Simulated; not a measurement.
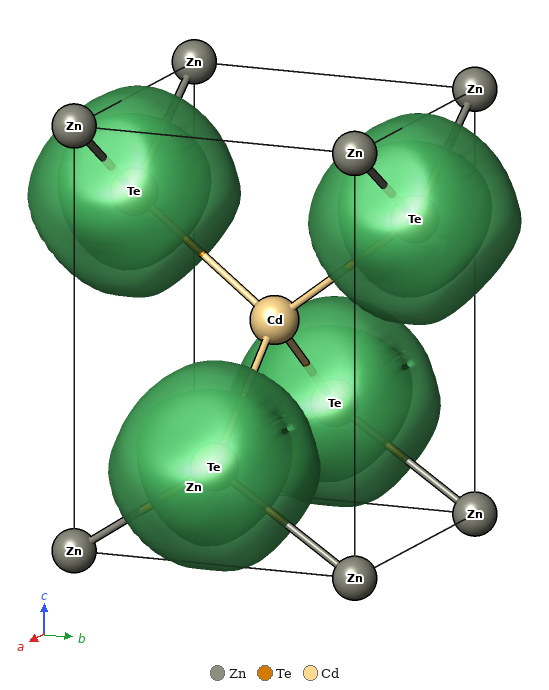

Figure. ZnCdTe2. Isosurface of the ELF at 0.6 (green), seen slightly off an axis. Core shells and regions of very low density are left out. Sticks mark near contacts.

Space group P-4m2; started from the ordered alloy on zincblende lattice prototype, which need not be the ambient phase.

All numbers below come from DFT, PBE0, plane waves, PAW.

In a PAW calculation such maps are meaningful between the atoms, not at the nuclei.

### What do the ELF domains correspond to?

The ELF exceeds this value in two regions wrapped around Te (the valence shell of each), counted in one cell of 4 atoms. Any copies at cell faces, edges or corners count once. Profiles from the grid: Zn–Te (2.67 Å): the ELF peaks at about 0.75 between the atoms. Cd–Te (2.82 Å): the ELF peaks at about 0.70 in the valence shell of Te, 1.2 Å from its nucleus, and is about 0.55 at the midpoint.

### Does the calculation make it a metal, or give it a gap?

It is gapped, with a Kohn–Sham gap of 2.4 eV at the computed k-points (the band edges may lie off the mesh, which would make the gap smaller).

Time and hardware: the PBE0 single point behind this (4 atoms in its input) took 2.5 min (wall time) on 2 threads of Arm Neoverse V2. Command: `dft run input.yaml --threads 2 --pin off --max-ram 2211MiB --backend cpu --events-out ev --progress --plain --runs-dir out`. The host was shared, so the time is rough. The program was a development build.
